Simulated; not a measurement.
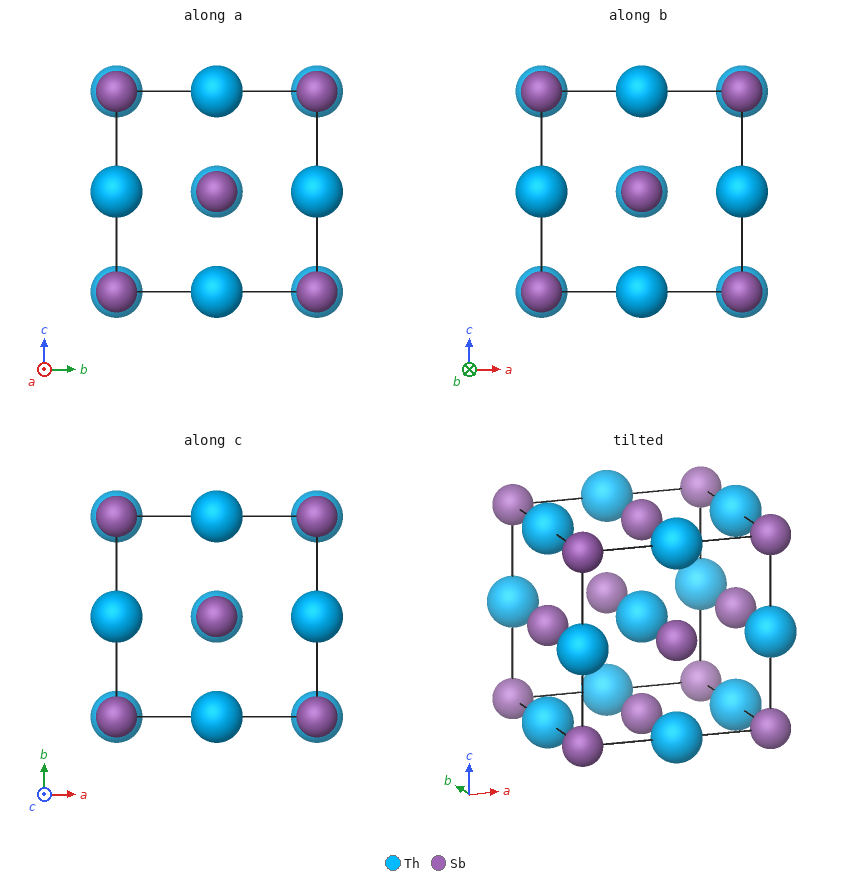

View along the a axis, along the b axis, along the c axis and slightly off an axis, drawn as a spheres-only model. Lines trace the edges of the conventional unit cell.

Lattice parameters: a = 6.3390 Å, b = 6.3390 Å, c = 6.3390 Å, α = 90.000°, β = 90.000°, γ = 90.000°.

Question: Reconstruct the structure as a CIF in P1 with every atom of the cell.

Answer:
```cif
data_structure
_symmetry_space_group_name_H-M 'P 1'
_symmetry_Int_Tables_number 1
_cell_length_a 6.3390
_cell_length_b 6.3390
_cell_length_c 6.3390
_cell_angle_alpha 90.000
_cell_angle_beta 90.000
_cell_angle_gamma 90.000
_cell_volume 254.72
loop_
_atom_site_label
_atom_site_type_symbol
_atom_site_fract_x
_atom_site_fract_y
_atom_site_fract_z
_atom_site_occupancy
Th1 Th 0.5000 0.0000 0.0000 1
Sb1 Sb 0.0000 0.0000 0.0000 1
Th2 Th 0.5000 0.5000 0.5000 1
Sb2 Sb 0.0000 0.5000 0.5000 1
Th3 Th 0.0000 0.0000 0.5000 1
Sb3 Sb 0.5000 0.0000 0.5000 1
Th4 Th 0.0000 0.5000 0.0000 1
Sb4 Sb 0.5000 0.5000 0.0000 1
```

The initial geometry was a structure type known for this compound. Earlier steps of the study may have refined or changed the cell and positions. It went into a calculation with the program.

The PBE single point behind this (2 atoms in its input) needed 0.63 s of wall time on 8 threads of AMD EPYC 7R43 (Zen 3), with a peak memory of 0.5 GiB. Launch command: `dft run input.yaml --threads 8 --pin off --max-ram 15360MiB --backend cpu --events-out ev --progress --plain --runs-dir out`. The host was shared, so the time is rough. The program was a development build.
